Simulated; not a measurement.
**Geometry relaxation of Pb (part 2 of 2)**

The same run, continued: Pb (P6₃/mmc, 2 atoms in the cell); DFT, PBE, all-electron LAPW, non-relativistic, no spin polarisation; 13×13×7 k-mesh, Fermi–Dirac smearing of 0.05 eV. It belongs to a series of runs on one base structure; here: hcp relaxed, LAPW.

Geometry of the input (Å; fractional positions):
```
3.5150  0.0000  0.0000
-1.7575  3.0441  0.0000
0.0000  0.0000  5.9674
Pb 0.3333  0.6667  0.2500
Pb 0.6667  0.3333  0.7500
```

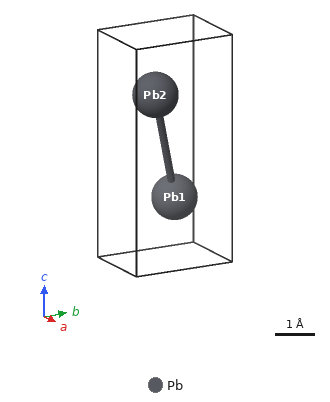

*The geometry at step 4 of the log (ball-and-stick view of the cell of the calculation, seen slightly off an axis; atoms are numbered from 1 in the order of the input).*

Log, continued
```
Crystal: 2 atoms, lattice volume = 65.539 Å³
Basis set: ecut = 174.6624977966763 eV, 337 PW (Γ), exchange–correlation at level 2
iter 1 solved again at ethr=4.60e-6 eV; its pass at ethr=1.00e-1 eV (dr2=3.31e-3 eV) is discarded
SCF iter   1: F=—  HF=-1062759.702785 eV  |F-HF|=—  |Δ(HF+E_count)|=         —  Δρ=1.63e-3  dr2=3.19e-3  ethr=4.60e-6  ⟨swp⟩=4.2  Hψ=19748  notcnv=0
preconditioner: auto → LDOS  [metal: Δε(μ)=0.004 eV  Ē_g=21.331 eV  σ=0.050 eV  W_gap=0.02  n_scr=22 (ndim 8)  ℏωp=24.3 eV  f_vac=0.015  D(μ)=1.36/eV (n_scr^D=2)  β→1.0]
iter 2 solved again at ethr=1.02e-7 eV; its pass at ethr=4.44e-6 eV (dr2=7.34e-5 eV) is discarded
SCF iter   2: F=—  HF=-1062759.701666 eV  |F-HF|=—  |Δ(HF+E_count)|=   1.12e-3  Δρ=4.54e-4  dr2=7.35e-5  ethr=1.02e-7  ⟨swp⟩=2.0  Hψ=18474  notcnv=0
SCF iter   3: F=—  HF=-1062759.701699 eV  |F-HF|=—  |Δ(HF+E_count)|=   3.35e-5  Δρ=8.97e-5  dr2=5.21e-6  ethr=1.02e-7  ⟨swp⟩=3.0  Hψ=11214  notcnv=0
SCF iter   4: F=—  HF=-1062759.701702 eV  |F-HF|=—  |Δ(HF+E_count)|=   3.23e-6  Δρ=1.25e-5  dr2=6.80e-8  ethr=7.24e-9  ⟨swp⟩=2.5  Hψ=10922  notcnv=0
SCF iter   5: F=-1062759.701702 eV  HF=-1062759.701702 eV  |F-HF|=4.94e-8  |Δ(HF+E_count)|=   6.74e-7  Δρ=6.30e-6  dr2=1.44e-8  ethr=9.44e-11  ⟨swp⟩=3.0  Hψ=11188  notcnv=0
SCF 7 converged in 5 iterations: F = -1062759.701702 eV  dr2 = 1.44e-8
relax step   7: F+E_penalty+E_count = -1062759.70170154 eV  Δ(F+E_penalty+E_count) = -2.268e-3 eV  max|allowed force component| = 1.850e-17 eV/Å  Δτ_max = 0.0000 Å  P = -0.069 GPa  Ω = 65.539 Å³  (5 SCF iters, accepted)
Crystal: 2 atoms, lattice volume = 65.449 Å³
Basis set: ecut = 174.8230656652848 eV, 337 PW (Γ), exchange–correlation at level 2
iter 1 solved again at ethr=1.56e-8 eV; its pass at ethr=1.00e-1 eV (dr2=1.12e-5 eV) is discarded
SCF iter   1: F=—  HF=-1062759.701955 eV  |F-HF|=—  |Δ(HF+E_count)|=         —  Δρ=1.84e-4  dr2=3.98e-5  ethr=1.56e-8  ⟨swp⟩=5.8  Hψ=20931  notcnv=0
eigensolver tolerance schedule calibrated: the retry pair's looser diagonalisation under-reported the residual by θ = 0.72 (0.11/decade); ethr = c·dr2/N_el runs at the constant in force after the calibration composes with the one it found (an armed cap, an earlier calibration), c = 9.0e-2
preconditioner: auto → LDOS  [metal: Δε(μ)=0.004 eV  Ē_g=21.348 eV  σ=0.050 eV  W_gap=0.02  n_scr=22 (ndim 8)  ℏωp=24.3 eV  f_vac=0.015  D(μ)=1.38/eV (n_scr^D=2)  β→1.0]
iter 2 solved again at ethr=1.05e-9 eV; its pass at ethr=1.56e-8 eV (dr2=8.38e-7 eV) is discarded
SCF iter   2: F=—  HF=-1062759.701942 eV  |F-HF|=—  |Δ(HF+E_count)|=   1.31e-5  Δρ=5.00e-5  dr2=8.37e-7  ethr=1.05e-9  ⟨swp⟩=2.0  Hψ=18707  notcnv=0
SCF iter   3: F=-1062759.701943 eV  HF=-1062759.701943 eV  |F-HF|=1.23e-8  |Δ(HF+E_count)|=   4.61e-7  Δρ=1.02e-5  dr2=6.86e-8  ethr=1.04e-9  ⟨swp⟩=3.0  Hψ=11212  notcnv=0
SCF 8 converged in 3 iterations: F = -1062759.701943 eV  dr2 = 6.86e-8
relax step   8: F+E_penalty+E_count = -1062759.70194270 eV  Δ(F+E_penalty+E_count) = -2.412e-4 eV  max|allowed force component| = 2.776e-17 eV/Å  Δτ_max = 0.0000 Å  P = +0.001 GPa  Ω = 65.449 Å³  (3 SCF iters, accepted)
Basis set: ecut = 174.8230656652848 eV, 325 PW (Γ), exchange–correlation at level 2
iter 1 solved again at ethr=1.34e-10 eV; its pass at ethr=1.00e-1 eV (dr2=9.61e-8 eV) is discarded
SCF iter   1: F=—  HF=-1062759.701958 eV  |F-HF|=—  |Δ(HF+E_count)|=         —  Δρ=9.68e-6  dr2=6.94e-8  ethr=1.34e-10  ⟨swp⟩=9.1  Hψ=30589  notcnv=0  reapply=62
preconditioner: auto → LDOS  [metal: Δε(μ)=0.009 eV  Ē_g=21.344 eV  σ=0.050 eV  W_gap=0.05  n_scr=22 (ndim 8)  ℏωp=24.3 eV  f_vac=0.015  D(μ)=1.38/eV (n_scr^D=2)  β→1.0]
iter 2 solved again at ethr=3.05e-12 eV; its pass at ethr=9.63e-11 eV (dr2=2.19e-9 eV) is discarded
SCF iter   2: F=-1062759.701958 eV  HF=-1062759.701958 eV  |F-HF|=5.17e-8  |Δ(HF+E_count)|=   5.01e-8  Δρ=2.61e-6  dr2=2.20e-9  ethr=3.05e-12  ⟨swp⟩=2.0  Hψ=18355  notcnv=0
SCF 9 converged in 2 iterations: F = -1062759.701958 eV  dr2 = 2.20e-9
relax step   9: F+E_penalty+E_count = -1062759.70195766 eV  Δ(F+E_penalty+E_count) = -1.496e-5 eV  max|allowed force component| = 1.735e-17 eV/Å  Δτ_max = 0.0000 Å  P = +0.001 GPa  Ω = 65.449 Å³  stress off target by 2.44e-2 GPa  SCF on the basis re-selected at this cell (its energy is not comparable with the rows above)  (2 SCF iters)
basis re-selected at this cell: Δ(F+E_penalty+E_count) = -1.496e-5 eV, ΔP = -0.000 GPa vs the last step (what re-selecting the basis moved, after the strain that the cell walked since its last selection, with what the two solves' SCF thresholds leave and, on support functions, any second-order correction that the steps lacked; it is no measure of the basis error at this ecutwfc). This SCF's stress stands 2.44e-2 GPa from its target on what of the cell is left free (relax.cell.stress_tol is 5.00e-2 GPa) and its largest allowed force component is 1.73e-17 eV/Å (relax.f_tol is 5.00e-3 eV/Å): within both
SCF converged after 2 iterations
Free energy (F): -1062759.701958 eV
Harris-Foulkes:  -1062759.701958 eV  (|F-HF|=5.17e-8)
Internal energy: -1062759.691029 eV  (E = F + TS)
E sigma→0 (E₀):  -1062759.696493 eV
Entropy (-TS):   -0.010929 eV (-5.464 meV/atom)
Fermi energy:    15.245113 eV
--- Per-component energies (eV) ---
  E_band       = -4820.871301
  E_kinetic    = 1062510.577785
  E_xc         = -19753.041984
  E_electrostatic = -2105517.226830  (all electrons and nuclei)
  E_smearing   = -0.010929  (= −TS)
  E_closure    = -0.000000  (closes the sum)
  E_atoms      = -1062752.455161  (free atoms, spherical and without spin; not in F)
  Σ components = -1062759.701958   (vs F -1062759.701958, Δ=0.00e0)
  Basis errors (estimates in eV, not in F): energy 1.1e-4 per atom: plane waves 1.1e-4 (5.8e-5 summed), levels above the bands 3.0e-88, relativity 0.0e0, radial functions 8.6e-7, core shells 1.6e-9; eigenvalues (radial functions only) 6.5e-6; not estimated: angular momenta, meshes, grids; target (lapw.basis_error) 5.0e-4; muffin-tin radii Pb 1.719 Å
--- Forces (eV/Å), atoms counted from 1 ---
  atom   1  Pb    -0.00000000     0.00000000     0.00000000
  atom   2  Pb     0.00000000    -0.00000000    -0.00000000
  max |Σ_I F_I| component: 2.31e-18 eV/Å
--- Stress (GPa, compression-positive) ---
        0.013136      -0.000000       0.000000
       -0.000000       0.013136      -0.000000
        0.000000      -0.000000      -0.024410
  P = ⅓ Tr σ = 0.0006 GPa (0.006 kbar)
--- Band table (eV; the first three rows and the last of 84) ---
  k-point 0: bands = ["-132.3061", "-132.3061", "-132.3061", "-132.3061", "-132.3045", "-132.3045", "-132.3045", "-132.3045", "-132.3035", "-132.3035", "-132.3035", "-132.3035", "-132.3031", "-132.3031", "-94.9590", "-94.9587", "-60.5070", "-60.5070", "-60.5066", "-60.5062", "-60.5062", "-60.5024", "-5.0725", "-5.0687", "-5.0602", "-5.0602", "-5.0480", "-5.0480", "-5.0325", "-5.0325", "-4.9137", "-4.9137", "5.3648", "9.7075", "10.9921", "20.0729", "20.0729", "21.8383", "21.8383", "22.7972", "23.3846", "23.3887", "25.5471", "25.8460"]
  k-point 1: bands = ["-132.3061", "-132.3061", "-132.3061", "-132.3061", "-132.3045", "-132.3045", "-132.3045", "-132.3045", "-132.3035", "-132.3035", "-132.3035", "-132.3035", "-132.3031", "-132.3031", "-94.9590", "-94.9587", "-60.5070", "-60.5070", "-60.5064", "-60.5063", "-60.5063", "-60.5026", "-5.0720", "-5.0685", "-5.0681", "-5.0681", "-5.0513", "-5.0513", "-5.0181", "-5.0181", "-4.9169", "-4.9169", "5.4629", "8.8888", "12.0079", "20.1560", "20.1560", "21.6530", "21.7678", "21.7678", "23.3956", "23.4893", "25.2396", "25.4819"]
  k-point 2: bands = ["-132.3061", "-132.3061", "-132.3061", "-132.3061", "-132.3045", "-132.3045", "-132.3045", "-132.3045", "-132.3035", "-132.3035", "-132.3035", "-132.3035", "-132.3031", "-132.3031", "-94.9589", "-94.9587", "-60.5069", "-60.5069", "-60.5064", "-60.5064", "-60.5058", "-60.5032", "-5.0755", "-5.0755", "-5.0706", "-5.0682", "-5.0597", "-5.0597", "-4.9926", "-4.9926", "-4.9267", "-4.9267", "5.7582", "7.8361", "13.6485", "19.6283", "20.3956", "20.3956", "21.5421", "21.5421", "23.4168", "23.5110", "25.0656", "25.0656"]
  k-point 83: bands = ["-132.3061", "-132.3061", "-132.3061", "-132.3061", "-132.3045", "-132.3045", "-132.3045", "-132.3045", "-132.3035", "-132.3035", "-132.3035", "-132.3035", "-132.3031", "-132.3031", "-94.9586", "-94.9586", "-60.5088", "-60.5087", "-60.5084", "-60.5081", "-60.5040", "-60.5039", "-5.0914", "-5.0909", "-5.0450", "-5.0064", "-4.9997", "-4.9954", "-4.9723", "-4.9721", "-4.9115", "-4.9060", "10.5261", "10.8963", "12.3735", "12.7044", "13.3621", "13.9852", "19.4319", "19.8761", "22.5667", "23.6102", "24.1588", "24.4420"]
--- Relaxed structure (8 steps of the walk, 7 accepted, 1 SCFs on fresh bases) ---
  F+E_penalty+E_count = -1062759.70195766 eV   max|allowed force component| = 1.735e-17 eV/Å   (the final SCF, on the basis selected at the relaxed cell)
  cell:  # Å, volume = 65.4491 Å³
    - [3.620266379841648, 2.9731709486717694e-11, 0.0]
    - [-1.8101331899465722, 3.135242653394725, 0.0]
    - [0.0, 0.0, 5.766228198835893]
  atoms:
    - { symbol: Pb, position: [0.3333333333333333, 0.6666666666666665, 0.25000000000000006] }
    - { symbol: Pb, position: [0.6666666666666665, 0.33333333333333326, 0.7500000000000001] }
--- Löwdin populations: 2 sites ---
  site symbol       q [e]
     0     Pb     81.9660
     1     Pb     81.9660
  spilling = 0.000415 (of n_electrons = 164.000000)
```

File populations.tsv
```
# site	symbol	l	j	q
# orbitals = lowdin
# n_electrons = 164.000000
# spilling = 0.000415
# projection_atom_Pb: 1s2 2s2 2p6 3s2 3p6 3d10 4s2 4p6 4d10 4f14 5s2 5p6 5d10 6s2 6p2
0	Pb	0_1S	-	2.000000
0	Pb	0_2S	-	1.999995
0	Pb	0_3S	-	1.999946
0	Pb	0_4S	-	1.999490
0	Pb	0_5S	-	1.993878
0	Pb	0_6S	-	1.688821
0	Pb	1_2P	-	6.000000
0	Pb	1_3P	-	5.999999
0	Pb	1_4P	-	5.999957
0	Pb	1_5P	-	5.996395
0	Pb	1_6P	-	2.292949
0	Pb	2_3D	-	10.000000
0	Pb	2_4D	-	9.999999
0	Pb	2_5D	-	9.994572
0	Pb	3_4F	-	14.000000
1	Pb	0_1S	-	2.000000
1	Pb	0_2S	-	1.999995
1	Pb	0_3S	-	1.999946
1	Pb	0_4S	-	1.999490
1	Pb	0_5S	-	1.993878
1	Pb	0_6S	-	1.688821
1	Pb	1_2P	-	6.000000
1	Pb	1_3P	-	5.999999
1	Pb	1_4P	-	5.999957
1	Pb	1_5P	-	5.996395
1	Pb	1_6P	-	2.292949
1	Pb	2_3D	-	10.000000
1	Pb	2_4D	-	9.999999
1	Pb	2_5D	-	9.994572
1	Pb	3_4F	-	14.000000
```

Trajectory as extended XYZ (Å, eV, eV/Å), 9 frames, from step=1 to step=9
```
2
Lattice="3.5150 0.0000 0.0000 -1.7575 3.0441 0.0000 0.0000 0.0000 5.9674" Properties=species:S:1:pos:R:3:forces:R:3 step=1 energy=-1062759.68761 pressure_GPa=1.14
Pb    0.0000    2.0294    1.4919    0.0000   0.0000   0.0000
Pb    1.7575    1.0147    4.4756    0.0000   0.0000   0.0000
2
Lattice="3.5577 0.0000 0.0000 -1.7789 3.0811 0.0000 0.0000 0.0000 5.9946" Properties=species:S:1:pos:R:3:forces:R:3 step=2 energy=-1062759.69420 pressure_GPa=-0.14
Pb    0.0000    2.0541    1.4987    0.0000   0.0000   0.0000
Pb    1.7789    1.0270    4.4960    0.0000   0.0000   0.0000
2
Lattice="3.5610 0.0000 0.0000 -1.7805 3.0839 0.0000 0.0000 0.0000 5.9712" Properties=species:S:1:pos:R:3:forces:R:3 step=3 energy=-1062759.69491 pressure_GPa=-0.07
Pb    0.0000    2.0560    1.4928    0.0000   0.0000   0.0000
Pb    1.7805    1.0280    4.4784    0.0000   0.0000   0.0000
2
Lattice="3.5799 0.0000 0.0000 -1.7899 3.1003 0.0000 0.0000 0.0000 5.9269" Properties=species:S:1:pos:R:3:forces:R:3 step=4 energy=-1062759.69684 pressure_GPa=-0.21
Pb    0.0000    2.0668    1.4817    0.0000   0.0000   0.0000
Pb    1.7899    1.0334    4.4452    0.0000   0.0000   0.0000
2
Lattice="3.6019 0.0000 0.0000 -1.8009 3.1193 0.0000 0.0000 0.0000 5.8673" Properties=species:S:1:pos:R:3:forces:R:3 step=5 energy=-1062759.69943 pressure_GPa=-0.32
Pb    0.0000    2.0795    1.4668    0.0000   0.0000   0.0000
Pb    1.8009    1.0398    4.4005    0.0000   0.0000   0.0000
2
Lattice="3.6803 0.0000 0.0000 -1.8401 3.1872 0.0000 0.0000 0.0000 5.5763" Properties=species:S:1:pos:R:3:forces:R:3 step=6 energy=-1062759.69014 pressure_GPa=0.11 accepted=F
Pb    0.0000    2.1248    1.3941    0.0000   0.0000   0.0000
Pb    1.8401    1.0624    4.1822    0.0000   0.0000   0.0000
2
Lattice="3.6134 0.0000 0.0000 -1.8067 3.1293 0.0000 0.0000 0.0000 5.7961" Properties=species:S:1:pos:R:3:forces:R:3 step=7 energy=-1062759.70170 pressure_GPa=-0.07
Pb    0.0000    2.0862    1.4490    0.0000   0.0000   0.0000
Pb    1.8067    1.0431    4.3470    0.0000   0.0000   0.0000
2
Lattice="3.6203 0.0000 0.0000 -1.8101 3.1352 0.0000 0.0000 0.0000 5.7662" Properties=species:S:1:pos:R:3:forces:R:3 step=8 energy=-1062759.70194 pressure_GPa=0.00
Pb    0.0000    2.0902    1.4416    0.0000   0.0000   0.0000
Pb    1.8101    1.0451    4.3247    0.0000   0.0000   0.0000
2
Lattice="3.6203 0.0000 0.0000 -1.8101 3.1352 0.0000 0.0000 0.0000 5.7662" Properties=species:S:1:pos:R:3:forces:R:3 step=9 energy=-1062759.70196 pressure_GPa=0.00
Pb    0.0000    2.0902    1.4416    0.0000   0.0000   0.0000
Pb    1.8101    1.0451    4.3247    0.0000   0.0000   0.0000
```

Key numbers

- outcome: converged
- space group (tolerance 0.01 Å): P6₃/mmc (194)
- electrons in bands: 72
- free energy: −1062759.7020 eV
- Fermi energy: 15.245 eV
- pressure: 0.00 GPa
- final volume: 65.45 Å³
- largest force (length of the vector) at the end: under 0.001 eV/Å
- final cell: a = 3.620 Å, b = 3.620 Å, c = 5.766 Å, α = 90.00°, β = 90.00°, γ = 120.00°
- hardware: 1 thread of Arm Neoverse V2, 24 GiB of memory available, shared host
- wall time: 3.2 min
- peak memory: 0.48 GiB

Notes

Spin–orbit coupling is left out, which matters for Pb.
